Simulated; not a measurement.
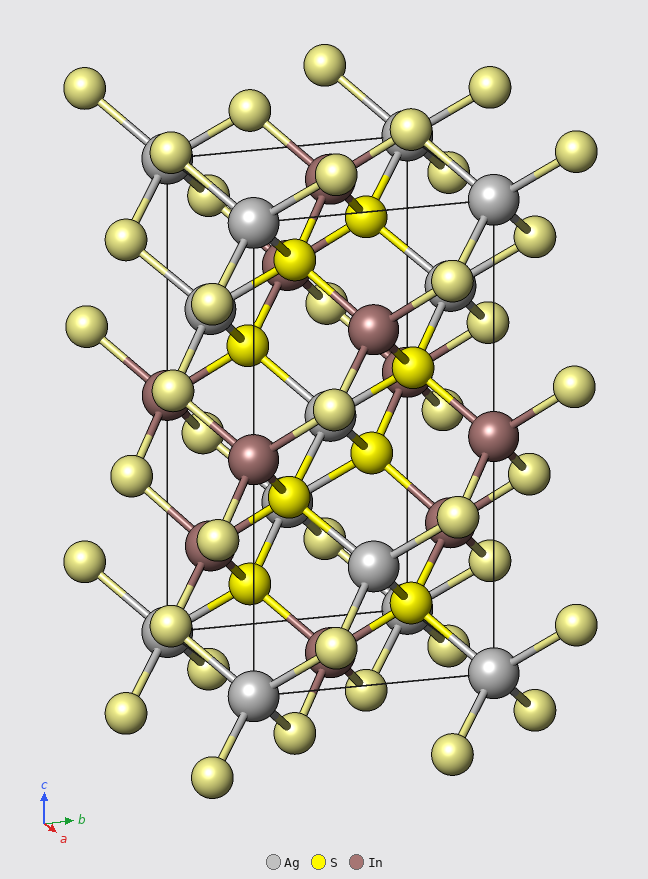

View slightly off an axis, drawn as a ball-and-stick model. The wireframe shows the conventional unit cell. Neighbours across the faces are drawn wherever a bond reaches them, in fainter colours.

InAgS₂, chalcopyrite, space group I-42d (No. 122), a = 5.892 Å, b = 5.892 Å, c = 11.348 Å, α = 90.00°, β = 90.00°, γ = 90.00°. Its origin is a structure type filled with these elements by a generator (whether the compound takes this form wasn't checked). Earlier steps of the study may have refined or changed the cell and positions. A calculation with the program used it as input.

This one geometry was computed with an electronic-structure code (DFT, plane waves, PAW) at four levels of theory: PBE, r2SCAN, HSE06 and PBE with spin-orbit coupling. It was relaxed beforehand with r2SCAN.

### Which level gives the highest pressure at this volume, and what does that say about its equilibrium volume?

Highest: PBE (1.6 GPa) and PBE with spin-orbit coupling (1.6 GPa), which points to the largest equilibrium volume. Lowest, with the smallest volume: r2SCAN (0.0 GPa) and HSE06 (0.2 GPa). Levels within 0.5 GPa of each other can't be told apart.

### How does the band gap change with the level of theory?

PBE with spin-orbit coupling: a gap of 0.41 eV, direct; PBE: a gap of 0.42 eV, direct; r2SCAN: a gap of 0.82 eV, direct; HSE06: a gap of 1.47 eV, direct.

### Collect the results in a table.

| level | cutoff (eV) | k-mesh of the run's cell | gap (eV) | pressure (GPa) |
| --- | --- | --- | --- | --- |
| PBE | 420 | 6×6×6 | 0.42 | 1.6 |
| r2SCAN | 500 | 6×6×6 | 0.82 | 0.0 |
| HSE06 | 420 | 4×4×4 | 1.47 | 0.2 |
| PBE with spin-orbit coupling | 420 | 6×6×6 | 0.41 | 1.6 |

Gaps are taken on the k-mesh, the band path or extra points of each run.

Time and hardware: 4 timed runs behind this (inputs of 8 atoms) took 42 s to 3.3 min of wall time each, on one thread of AMD EPYC 7R13 (Zen 3), plus one NVIDIA H100 GPU for 2 of the runs. Of these: r2SCAN single point, 57 s on one thread; PBE band structure, 62 s on one thread; HSE06 single point, 3.3 min on one NVIDIA H100 GPU, with one thread. The times give a sense of scale, and aren't a controlled comparison. The hosts were shared with other jobs. The program was a development build.
